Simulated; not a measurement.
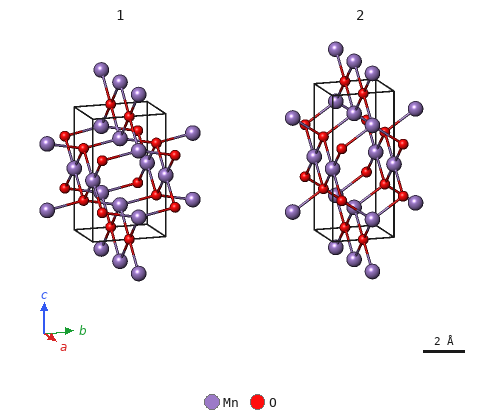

Two geometries of solid MnO (a generated structure, set up in Pmmm) (coarse preliminary run), drawn at one scale. One is the start of a relaxation, the other its converged end. A ball-and-stick model of the cell of the calculation, seen slightly off an axis.

Level of theory: DFT PBE, scalar-relativistic, plane waves, PAW. (plane-wave cutoff 420 eV; k-point mesh 6 × 6 × 4; occupations gaussian; smearing width 0.1 eV; collinear spin; cell and atoms relaxed; force threshold 0.04 eV/Å; at most 70 steps)

> Which one is relaxed?

Structure 1 is the relaxed one. After 16 accepted moves (19 points after the start) the energy has fallen by 1.126 eV per cell of the calculation. The largest force component goes from 0.63 to 0.003 eV/Å. The pressure goes from 17.19 to 0.05 GPa. At 3 points the geometry stayed and the basis and grid were re-selected for the new cell (energy shift of 0.117 eV per cell of the calculation at most each time). The largest moves relative to the cell, 0.31 Å, are those of Mn atoms. Largest moves by element: Mn 0.31 Å, O 0.21 Å. The volume changes by +1.5 %, with a 2.817 → 2.870 Å (+1.9 %), b 3.179 → 3.769 Å (+18.6 %), c 7.346 → 6.175 Å (−15.9 %). Among the contacts that change: Mn–Mn 2.616 → 2.829 Å, Mn–O 1.922 → 2.015 Å, Mn–O 1.922 → 1.942 Å, Mn–O 1.909 → 1.920 Å. Among the angles between lasting bonds that change: O–Mn–O 112.8° → 158.1°, Mn–O–Mn 112.8° → 158.1°, Mn–O–Mn 112.1° → 97.4°. The space group stays Pmmm (No. 47). The run took 8.1 min on 1 thread of Arm Neoverse V1, on a shared host, peak memory 0.51 GiB.

Limits of the set-up: the k-point mesh may be coarse for a cell with partly filled bands.
